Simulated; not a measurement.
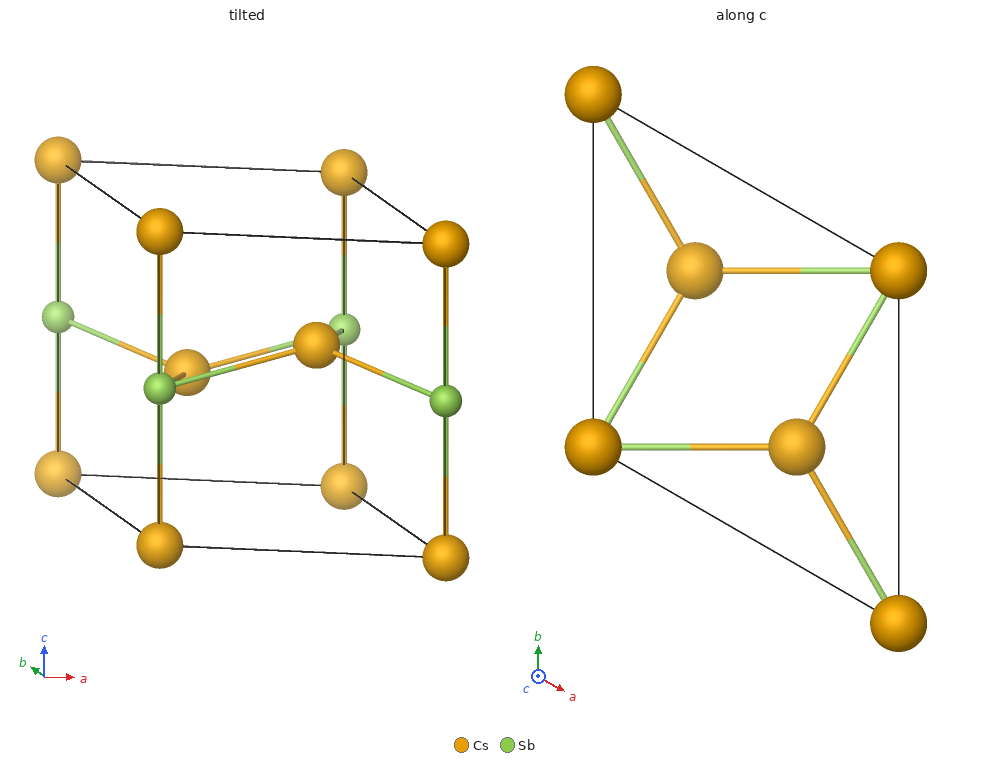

Drawn in the ball-and-stick manner and seen slightly off an axis and along the c axis. The conventional unit cell is outlined; an atom on or near a face, edge or corner is repeated at each equivalent position.

Cs$_{3}$Sb, space group P-3m1 (No. 164), a = 6.801 Å, b = 6.801 Å, c = 7.629 Å, α = 90.00°, β = 90.00°, γ = 120.00°. The model was built from a structure type filled with these elements by a generator (whether the compound takes this form wasn't checked). Earlier steps of the study may have refined or changed the cell and positions. A calculation with the program used it as input.

This one geometry was computed with an electronic-structure code (DFT, plane waves, PAW) at three levels of theory: r2SCAN, LDA and PBE.

Q: How does the band gap change with the level of theory?

A: All levels give a metal.

Q: Collect the results in a table.

A:
| level | cutoff (eV) | k-mesh of the run's cell | gap (eV) | pressure (GPa) |
| --- | --- | --- | --- | --- |
| r2SCAN | 500 | 12×12×6 | metal | -0.1 |
| LDA | 420 | 12×12×6 | metal | -0.9 |
| PBE | 420 | 12×12×6 | metal | 0.0 |

Gaps are taken on the k-mesh, the band path or extra points of each run.

Wall times with 4 atoms in the input: LDA single point, 2.9 min; PBE single point, 3 min; r2SCAN single point, 5.8 min. They ran on one thread of Arm Neoverse V2. Launch command: `dft run input.yaml --threads 1 --pin off --max-ram 3072MiB --backend cpu --events-out ev --progress --plain --runs-dir out`. This isn't a like-for-like benchmark. The hosts were shared, and the program was a development build.
